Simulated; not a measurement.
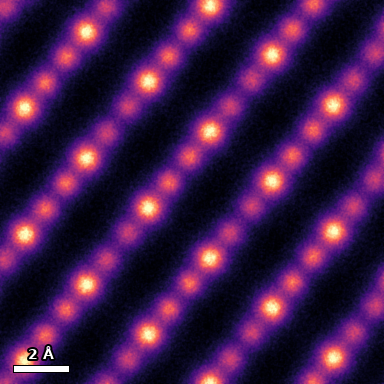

iDPC-like image of K3As (P6_3/mmc, No. 194). Simulated as the projected potential of neutral atoms (B = 0.5 Å²) blurred by a 0.53 Å probe, the thin-sample limit of integrated differential phase contrast. Shot noise was added. Structure: the end point of a relaxation with the program, DFT, PAW plane waves, r2scan; the starting structure was generated, so it need not be a known form of this composition.

```cif
data_structure
_symmetry_space_group_name_H-M 'P6_3/mmc'
_symmetry_Int_Tables_number 194
_cell_length_a 5.7913
_cell_length_b 5.7913
_cell_length_c 10.2514
_cell_angle_alpha 90.000
_cell_angle_beta 90.000
_cell_angle_gamma 120.000
_cell_volume 297.76
loop_
_atom_site_label
_atom_site_type_symbol
_atom_site_symmetry_multiplicity
_atom_site_Wyckoff_symbol
_atom_site_fract_x
_atom_site_fract_y
_atom_site_fract_z
_atom_site_occupancy
As1 As 2 d 0.33333 0.66667 0.75000 1
K1 K 4 f 0.33333 0.66667 0.08115 1
K2 K 2 b 0.00000 0.00000 0.75000 1
```

> Along which zone axis is the crystal seen: [310], [101], [201] or [211]? (Directions equivalent by symmetry count as one.)

[211]. The projected cells are 1.90 × 10.25 Å, 90° for [310]; 5.04 × 5.61 Å, 117° for [101]; 3.84 × 5.37 Å, 111° for [201]; 4.61 × 4.61 Å, 102° for [211], and the image repeats as the [211] one does.

Run time: the run behind this (8 atoms in its input) took 2.3 min of wall time on 2 threads (processor not recorded). Launch command: `dft run input.yaml --threads 2 --pin off --max-ram 3584MiB --backend cpu --events-out ev --progress --plain --runs-dir out`. The program was a development build.
